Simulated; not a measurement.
# GaN: band-structure calculation

- system: GaN (Fm-3m, 2 atoms in the cell)
- method: DFT, PBE, PAW with the program's default frozen-core files, scalar-relativistic, no spin polarisation

It belongs to a series of runs on one base structure; here: volume scaled by 1, PAW files. Figures and captions count atoms from 1; the log counts them from 0 in places.

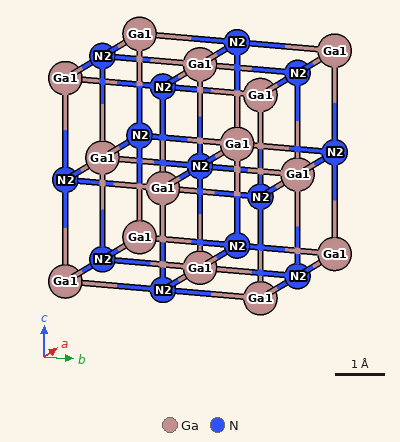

Fig. 1: The structure as given in the input (ball-and-stick view of the cell 4 times as large as that of the calculation, set on its symmetry axes, seen at an oblique angle; atoms are numbered from 1 in the order of the input). Near neighbours in the crystal (not all of them lie inside the picture): Ga has 6 N at 2.13 Å; N has 6 Ga at 2.13 Å.

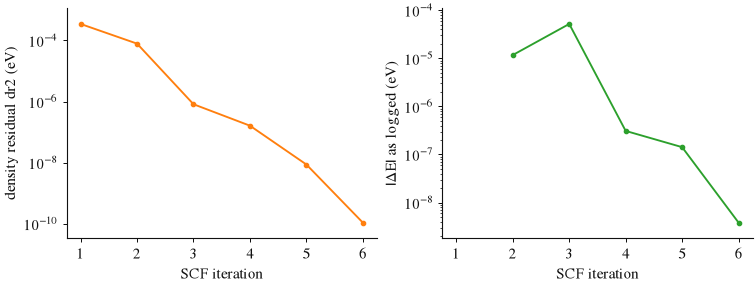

Fig. 2: Convergence of the self-consistent field: density residual dr2 and size of the energy change against the SCF iteration. The residual falls at every step.

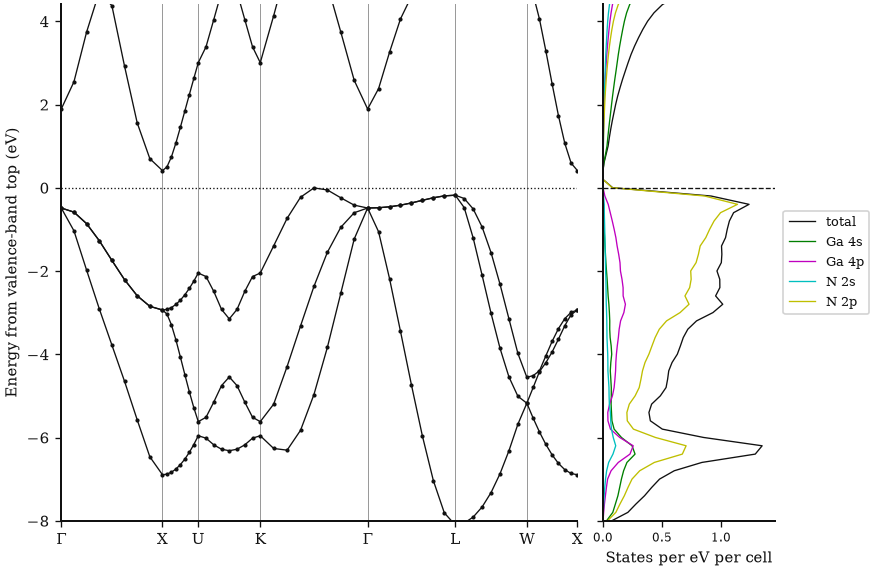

Fig. 3: Band structure along Γ–X–U–K–Γ–L–W–X and density of states (projected on Löwdin-orthogonalised atomic shells), with energies from the valence-band top. There is a gap of 0.42 eV on this path, indirect, from between K and Γ to X.

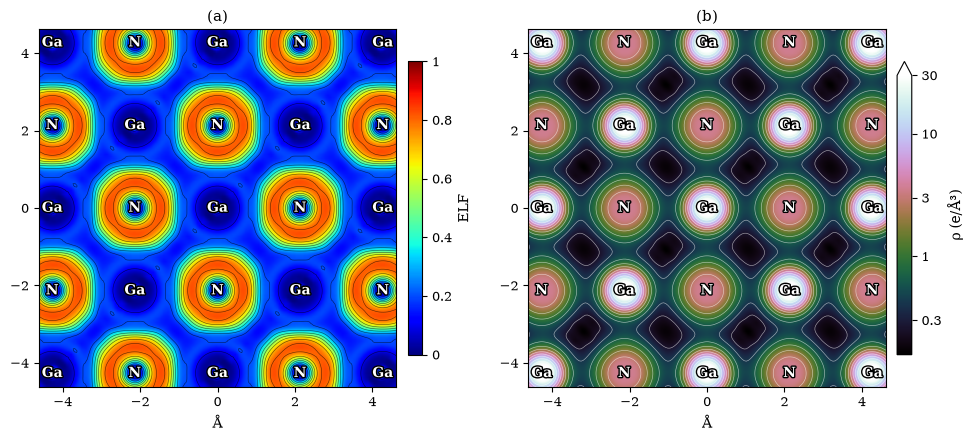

Fig. 4: (a) ELF; (b) valence charge density (pseudo) on the (100) plane of the conventional cell. The section cuts through Ga and N sites. Ga–N (2.13 Å): ρ at the midpoint is about 0.5 e/Å³; the ELF is about 0.35 at the midpoint. Away from the nuclei the density in this plane falls to 0.16 e/Å³ at its lowest. The plotted fields are those of the smooth pseudo-waves, so they aren't physical inside the PAW spheres.

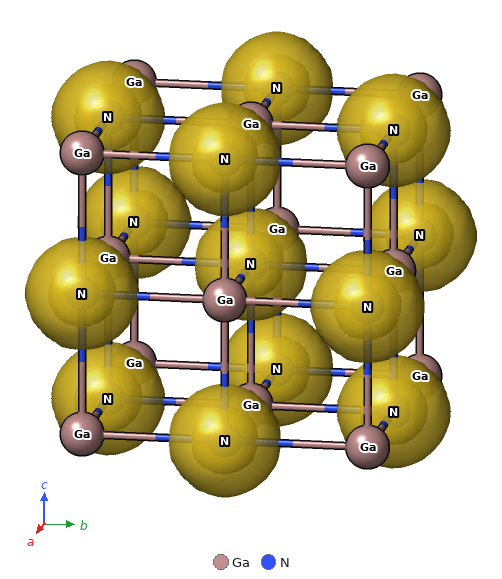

Fig. 5: Isosurface of the ELF at 0.75 (yellow), seen slightly off an axis. Only the valence region is drawn (cores and ρ < 0.01 e/Å³ removed). Sticks mark near contacts. The outline is the cell set on symmetry axes. Along the contacts the grid gives the following. Ga–N (2.13 Å): the ELF is about 0.35 at the midpoint.

These pictures come from the run below.

### Input file
```yaml
crystal:
  lattice:
    - [0.0, 2.13432546, 2.13432546]
    - [2.13432546, 0.0, 2.13432546]
    - [2.13432546, 2.13432546, 0.0]
  atoms:
    - { symbol: Ga, position: [0.0, 0.0, 0.0] }
    - { symbol: "N", position: [0.5, 0.5, 0.5] }
kpoints:
  mp_grid: { grid: [15, 15, 15] }
  band_path:
    path:
      - [0.0, 0.0, 0.0]
      - [0.5, 0.0, 0.5]
      - [0.625, 0.25, 0.625]
      - [0.375, 0.375, 0.75]
      - [0.0, 0.0, 0.0]
      - [0.5, 0.5, 0.5]
      - [0.5, 0.25, 0.75]
      - [0.5, 0.0, 0.5]
    npoints: 8
scf:
  occupations: { method: fermi_dirac, width: 0.1 }
hamiltonian:
  xc: pbe
  pseudopotentials: { kind: paw }
output:
  forces: true
  stress: true
  eigenvalues: true
  populations: true
  dos: { projected: true, de: 0.2, e_range: [-14, 8] }
  write_density: true
  write_potential: true
  elf: true
  volumetric_format: npy
```

Launched with:
```bash
dft run input.yaml --threads 1 --pin off --max-ram 2048MiB --backend cpu --events-out ev --progress --plain --runs-dir out
```

### Output
```
Engine: dft, aarch64-unknown-linux-gnu
Pseudopotentials: kind: paw
Pseudopotential: Ga, paw, valence charge 13, recommended cutoff 420 eV (normal), Ga.paw
Pseudopotential: N, paw, valence charge 5, recommended cutoff 420 eV (normal), N.paw
Functional definition: PBE
  parameter kappa = 0.804
  parameter beta = 0.06672455060314922
  exchange = pbe_x(kappa = kappa, mu = beta*pi^2/3)
  correlation = pbe_c(beta = beta)
Crystal: 2 atoms, lattice volume = 19.445 Å³
Basis set: ecut = 420 eV, 339 PW (Γ), exchange–correlation on 48×48×48 points (8 copies of the dense FFT grid, shifted against one another)
Bands: 13, of which v1, the nominal top of the filled ones, is band 9 counted from 1 (8 counted from 0)
Symmetry: 48 space group operations
Space group: Fm-3m (ITA 225), of the structure as read, at distance tolerance 2.7e-5 Å
k-points: 120 of 3375
Non-local potential: Ga, projectors of the file, l = 0: 2, l = 1: 2, l = 2: 3, l = 3: 1
Non-local potential: N, projectors of the file, l = 0: 2, l = 1: 2, l = 2: 1
PAW form: soft (Blöchl's): semilocal exchange-correlation on the pseudo side does not see the compensation charge
PAW one-centre angular grid: Ga, 590 points (default); XC on 64 Gauss nodes
PAW one-centre angular grid: N, 110 points (default); XC on 64 Gauss nodes
Initial density: superposition of atomic densities (neutral atoms: chi_scale 0, normalization atom), corrected by the library's trained network
Initial wavefunctions: pseudopotential atomic-orbital guess
Functional: x = pbe(κ = 0.804, μ = 0.2195149727645171), c = pbe(β = 0.06672455060314922)
SCF iter   1: F=—  HF=-4166.963293 eV  |F-HF|=—  |Δ(HF+E_count)|=         —  Δρ=2.29e-3  dr2=3.46e-4  ethr=1.77e-3  ⟨swp⟩=4.4  Hψ=7703  notcnv=0
preconditioner: auto → none  [insulator: Δε(μ)=0.505 eV  Ē_g=19.102 eV  σ=0.100 eV  W_gap=0.70  n_scr=8 (ndim 8)  ℏωp=35.7 eV  f_vac=0.000  D(μ)=0.02/eV (n_scr^D=0)  ε∞_Penn≈4.5]
SCF iter   2: F=—  HF=-4166.963305 eV  |F-HF|=—  |Δ(HF+E_count)|=   1.17e-5  Δρ=1.14e-3  dr2=7.85e-5  ethr=1.92e-6  ⟨swp⟩=2.1  Hψ=3495  notcnv=0
SCF iter   3: F=—  HF=-4166.963357 eV  |F-HF|=—  |Δ(HF+E_count)|=   5.18e-5  Δρ=1.04e-4  dr2=8.16e-7  ethr=4.36e-7  ⟨swp⟩=2.0  Hψ=2637  notcnv=0
SCF iter   4: F=—  HF=-4166.963356 eV  |F-HF|=—  |Δ(HF+E_count)|=   3.09e-7  Δρ=3.87e-5  dr2=1.62e-7  ethr=4.53e-9  ⟨swp⟩=2.0  Hψ=2614  notcnv=0
iter 5 did not close the SCF: its close was put off for the readings that it lacked (scf_convergence_deferred on its scf_iter line)
SCF iter   5: F=-4166.963356 eV  HF=-4166.963356 eV  |F-HF|=2.18e-9  |Δ(HF+E_count)|=   1.42e-7  Δρ=1.05e-5  dr2=8.69e-9  ethr=9.00e-10  ⟨swp⟩=2.1  Hψ=2568  notcnv=0
SCF iter   6: F=-4166.963356 eV  HF=-4166.963356 eV  |F-HF|=1.22e-10  |Δ(HF+E_count)|=   3.83e-9  Δρ=1.14e-6  dr2=1.09e-10  ethr=4.83e-11  ⟨swp⟩=4.7  Hψ=7520  notcnv=0
SCF 1 converged in 6 iterations: F = -4166.963356 eV  dr2 = 1.09e-10
  greatest PAW one-centre occupation: 0.997 electrons in one spin orbital (limit 2), on the Ga atom at site 0 (counted from 0), in its partial waves of l = 2
NSCF: frozen V_eff on 57 k-points
SCF converged after 6 iterations
Free energy (F): -4166.963356 eV
Harris-Foulkes:  -4166.963356 eV  (|F-HF|=1.22e-10)
Internal energy: -4166.962301 eV  (E = F + TS)
E sigma→0 (E₀):  -4166.962829 eV
Entropy (-TS):   -0.001055 eV (-0.527 meV/atom)
Fermi energy:    13.065177 eV
--- Per-component energies (eV) ---
  E_band       = 38.917320
  E_kinetic    = 246.930850
  E_local      = -1691.590121  (includes V_loc(G=0)·N_el)
  E_nonlocal   = 476.994632
  E_hartree    = 791.896369
  E_xc         = -128.148343
  E_vxc        = -133.515081  (∫ρ·V_xc dr)
  E_paw        = -2123.867806  (= ΣΔE_a)
  E_vpaw       = -443.695563  (= ΣTr[D̂ρ^β])
  E_aug_tail   = -0.000169  (compensation charges beyond the density's cutoff)
  E_ewald      = -1739.177713
  E_smearing   = -0.001055  (= −TS)
  E_closure    = -0.000000  (closes the sum)
  Σ components = -4166.963356   (vs F -4166.963356, Δ=0.00e0)
--- Forces (eV/Å), atoms counted from 1 ---
  atom   1  Ga    -0.00000000     0.00000000     0.00000000
  atom   2  N      0.00000000    -0.00000000    -0.00000000
  max |Σ_I F_I| component: 1.11e-29 eV/Å
--- Stress (GPa, compression-positive) ---
       -0.002176       0.000000      -0.000000
        0.000000      -0.002176       0.000000
        0.000000       0.000000      -0.002176
  P = ⅓ Tr σ = -0.0022 GPa (-0.022 kbar)
--- Band table (eV; the first three rows and the last of 120) ---
  k-point 0: bands = ["-4.3454", "-1.3993", "-1.3993", "-1.3993", "-1.3113", "-1.3113", "12.1769", "12.1769", "12.1769", "14.5561", "27.1137", "27.1137", "27.1137"]
  k-point 1: bands = ["-4.2614", "-1.4023", "-1.3945", "-1.3945", "-1.3173", "-1.3173", "11.5410", "12.1844", "12.1844", "15.0997", "25.6219", "26.7347", "26.7347"]
  k-point 2: bands = ["-4.0129", "-1.4106", "-1.3897", "-1.3897", "-1.3251", "-1.3251", "10.3163", "12.2105", "12.2105", "16.0349", "23.9713", "25.7228", "25.7228"]
  k-point 119: bands = ["-2.6646", "-1.4159", "-1.3718", "-1.3681", "-1.1458", "1.3076", "7.3189", "7.3249", "8.5862", "17.4804", "21.9568", "22.9745", "23.0048"]
--- Löwdin populations: 2 sites ---
  site symbol       q [e]
     0     Ga     12.2000
     1      N      5.7578
  spilling = 0.002347 (of n_electrons = 18.000000)
```

### File dos.tsv
```
# E-E_F[eV]	g_bin_mean(E)[states/eV]	N(E)
# format = dft-dos/2
# fermi_ev = 13.065177
# fermi_mp_grid = 15 15 15
# fermi_mp_shift = 0 0 0
# g_bin_mean(E): the states in a bin one row spacing wide, centred on E, divided by that spacing. States that the method places at a single energy (under output.dos.method: tetrahedron, those of a tetrahedron whose four corners have one energy) are counted whole in the row whose bin holds that energy (on the edge of two bins, in the lower row). The sum of g_bin_mean over a run of rows, times the row spacing, is the number of states from half a spacing under the first of them to half a spacing over the last (a plain sum, not the trapezoid rule).
-14.000000	8.452649e-1	1.051592e1
-13.800000	7.250239e-1	1.067039e1
-13.600000	6.630582e-1	1.080700e1
-13.400000	6.412935e-1	1.093747e1
-13.200000	6.172155e-1	1.106298e1
-13.000000	6.059400e-1	1.118519e1
-12.800000	5.971679e-1	1.130541e1
-12.600000	5.901260e-1	1.142422e1
-12.400000	5.849890e-1	1.154139e1
-12.200000	5.923333e-1	1.165945e1
-12.000000	6.005873e-1	1.177689e1
-11.800000	5.941028e-1	1.190042e1
-11.600000	2.129453e-1	1.199131e1
-11.400000	0.000000e0	1.200000e1
-11.200000	0.000000e0	1.200000e1
-11.000000	0.000000e0	1.200000e1
-10.800000	0.000000e0	1.200000e1
-10.600000	0.000000e0	1.200000e1
-10.400000	0.000000e0	1.200000e1
-10.200000	0.000000e0	1.200000e1
-10.000000	0.000000e0	1.200000e1
-9.800000	0.000000e0	1.200000e1
-9.600000	0.000000e0	1.200000e1
-9.400000	0.000000e0	1.200000e1
-9.200000	0.000000e0	1.200000e1
-9.000000	0.000000e0	1.200000e1
-8.800000	0.000000e0	1.200000e1
-8.600000	0.000000e0	1.200000e1
-8.400000	7.592580e-2	1.200388e1
-8.200000	2.109876e-1	1.203460e1
-8.000000	2.791060e-1	1.208366e1
-7.800000	3.523669e-1	1.214680e1
-7.600000	4.130887e-1	1.222352e1
-7.400000	4.796339e-1	1.231237e1
-7.200000	6.038876e-1	1.241710e1
-7.000000	8.382485e-1	1.255999e1
-6.800000	1.289771e0	1.276219e1
-6.600000	1.348211e0	1.305138e1
-6.400000	8.519292e-1	1.327457e1
-6.200000	5.028710e-1	1.340407e1
-6.000000	4.014805e-1	1.349021e1
-5.800000	3.894571e-1	1.356801e1
-5.600000	4.121565e-1	1.364698e1
-5.400000	4.862442e-1	1.373722e1
-5.200000	5.346497e-1	1.383968e1
-5.000000	5.477333e-1	1.394915e1
-4.800000	5.571719e-1	1.405837e1
-4.600000	5.852165e-1	1.417163e1
-4.400000	6.299747e-1	1.429522e1
-4.200000	6.560598e-1	1.442253e1
-4.000000	6.802607e-1	1.455710e1
-3.800000	7.187659e-1	1.469529e1
-3.600000	7.924282e-1	1.484612e1
-3.400000	9.317145e-1	1.501499e1
-3.200000	1.014588e0	1.521538e1
-3.000000	9.541450e-1	1.541261e1
-2.800000	9.901857e-1	1.560574e1
-2.600000	9.892866e-1	1.580521e1
-2.400000	9.655596e-1	1.600017e1
-2.200000	1.002503e0	1.619608e1
-2.000000	1.007088e0	1.639823e1
-1.800000	1.004217e0	1.659791e1
-1.600000	1.038177e0	1.680306e1
-1.400000	1.052581e0	1.701211e1
-1.200000	1.070778e0	1.722475e1
-1.000000	1.106563e0	1.744123e1
-0.800000	1.237273e0	1.766992e1
-0.600000	9.157857e-1	1.792100e1
-0.400000	8.193075e-2	1.800000e1
-0.200000	0.000000e0	1.800000e1
0.000000	1.537003e-5	1.800000e1
0.200000	9.179033e-3	1.800050e1
0.400000	2.646696e-2	1.800404e1
0.600000	4.358099e-2	1.801110e1
0.800000	5.399612e-2	1.802100e1
1.000000	6.563868e-2	1.803290e1
1.200000	7.857048e-2	1.804729e1
1.400000	9.300371e-2	1.806442e1
1.600000	1.076790e-1	1.808447e1
1.800000	1.246453e-1	1.810763e1
2.000000	1.444999e-1	1.813448e1
2.200000	1.656607e-1	1.816546e1
2.400000	1.889419e-1	1.820089e1
2.600000	2.126721e-1	1.824104e1
2.800000	2.378319e-1	1.828603e1
3.000000	2.674990e-1	1.833643e1
3.200000	3.007196e-1	1.839318e1
3.400000	3.370456e-1	1.845688e1
3.600000	3.784027e-1	1.852822e1
3.800000	4.318133e-1	1.860886e1
4.000000	5.041869e-1	1.870180e1
4.200000	6.263639e-1	1.881260e1
4.400000	9.115612e-1	1.896253e1
4.600000	9.729697e-1	1.916222e1
4.800000	9.169869e-1	1.934628e1
5.000000	9.973804e-1	1.954052e1
5.200000	7.750930e-1	1.972672e1
5.400000	4.450611e-1	1.984309e1
5.600000	3.092350e-1	1.991774e1
5.800000	1.797546e-1	1.996636e1
6.000000	8.650868e-2	1.999235e1
6.200000	6.041157e-2	2.000122e1
6.400000	3.874881e-1	2.003913e1
6.600000	5.771591e-1	2.014275e1
6.800000	5.917627e-1	2.026351e1
7.000000	6.236546e-1	2.038273e1
7.200000	6.567405e-1	2.051195e1
7.400000	6.733638e-1	2.064367e1
7.600000	7.615638e-1	2.078650e1
7.800000	8.678071e-1	2.094879e1
8.000000	1.044432e0	2.113608e1
```

### File populations.tsv
```
# site	symbol	l	j	q
# orbitals = lowdin
# n_electrons = 18.000000
# spilling = 0.002347
0	Ga	0_4S	-	0.782658
0	Ga	1_4P	-	1.427098
0	Ga	2_3D	-	9.990237
1	N	0_2S	-	1.486594
1	N	1_2P	-	4.271168
```

### File rho_z.tsv
```
# z_ang	rho[e/angstrom^3]
# format = dft-planar-average/11
# lattice	0.000000000	2.134325460	2.134325460
# lattice	2.134325460	0.000000000	2.134325460
# lattice	2.134325460	2.134325460	0.000000000
# sites	2
# site	31	0.000000000	0.000000000	0.000000000
# site	7	2.134325460	2.134325460	2.134325460
0.000000	2.260156e0
0.125766	2.055050e0
0.251533	1.571046e0
0.377299	1.069742e0
0.503065	7.232830e-1
0.628832	5.517999e-1
0.754598	5.014056e-1
0.880364	5.191382e-1
1.006131	5.715728e-1
1.131897	6.348814e-1
1.257663	6.893069e-1
1.383430	7.234650e-1
1.509196	7.347671e-1
1.634962	7.234650e-1
1.760729	6.893069e-1
1.886495	6.348814e-1
2.012261	5.715728e-1
2.138028	5.191382e-1
2.263794	5.014056e-1
2.389560	5.517999e-1
2.515327	7.232830e-1
2.641093	1.069742e0
2.766859	1.571046e0
2.892626	2.055050e0
```

### Summary

| quantity | value |
| --- | --- |
| outcome | converged |
| space group (tolerance 0.01 Å) | Fm-3m (225) |
| electrons treated | 18 |
| free energy | −4166.9634 eV |
| Fermi energy | 13.065 eV |
| pressure | 0.00 GPa |
| electronic character | gap of 0.42 eV |
| largest force (length of the vector) | under 0.001 eV/Å |
| hardware | 1 thread of Arm Neoverse V1, 24 GiB of memory available, shared host |
| wall time | 4.1 s |
| peak memory | 0.31 GiB |
